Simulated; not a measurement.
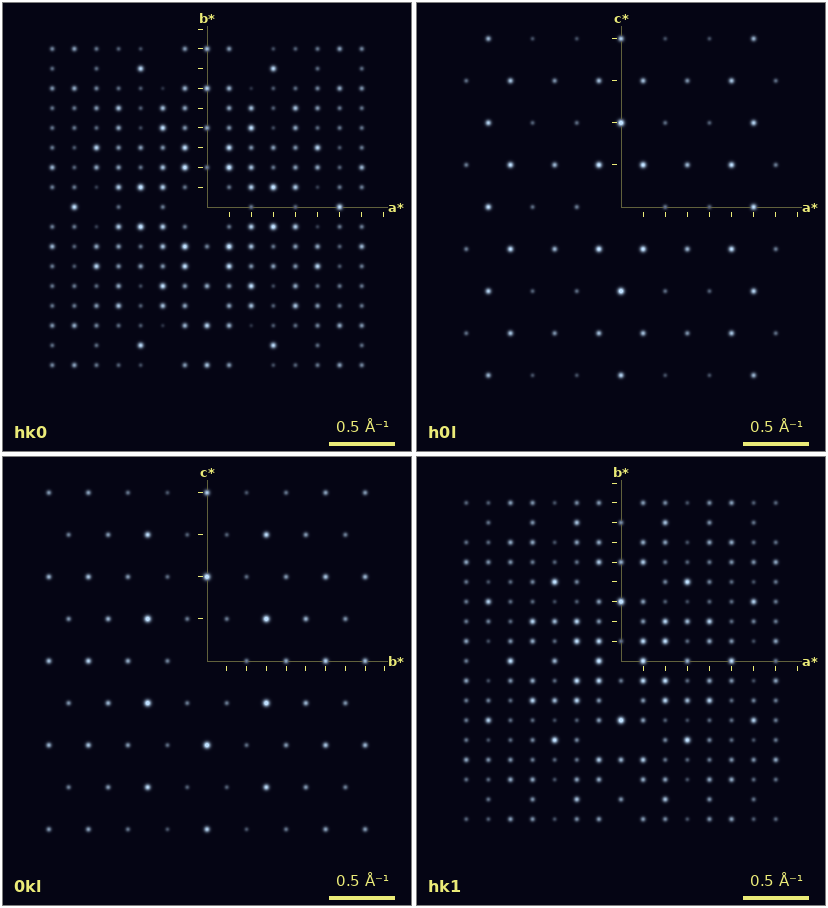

Simulated precession-type sections (X-rays; kinematic intensities, B = 0.5 Å²). The ticks mark integer indices of the conventional cell.

Q: Read the reciprocal cell and give the direct cell.

A: a* = 0.173, b* = 0.154, c* = 0.328 Å⁻¹; the cell is orthorhombic with a = 5.80 Å, b = 6.48 Å, c = 3.04 Å.

Q: List the systematic absences.

A: Reflections are present only under these conditions. hkl: no condition; hk0: no condition; h0l: h + l = 2n; 0kl: k + l = 2n; h00: h = 2n; 0k0: k = 2n; 00l: l = 2n. The lattice is primitive (P). A few very weak reflections are below the display threshold.

Q: Which space groups fit?

A: The intensities have Laue symmetry mmm (the hk0 layer shows 2mm, hk1 shows 2mm). With these conditions the candidates are Pnn2 (No. 34), Pnnm (No. 58). Diffraction geometry alone does not choose among them; the structure has Pnnm. The compound is Sb2Ru. Structure: the end point of a relaxation (final pressure about 20 GPa) with the program, DFT, PAW plane waves, r2scan, spin-orbit; the starting structure was generated, so it need not be a known form of this composition.

Run time: the run behind this (6 atoms in its input) took 49 min on 2 threads (processor not recorded). The command was `dft run input.yaml --threads 2 --pin off --max-ram 2560MiB --backend cpu --events-out ev --progress --plain --runs-dir out`. The program was a development build.
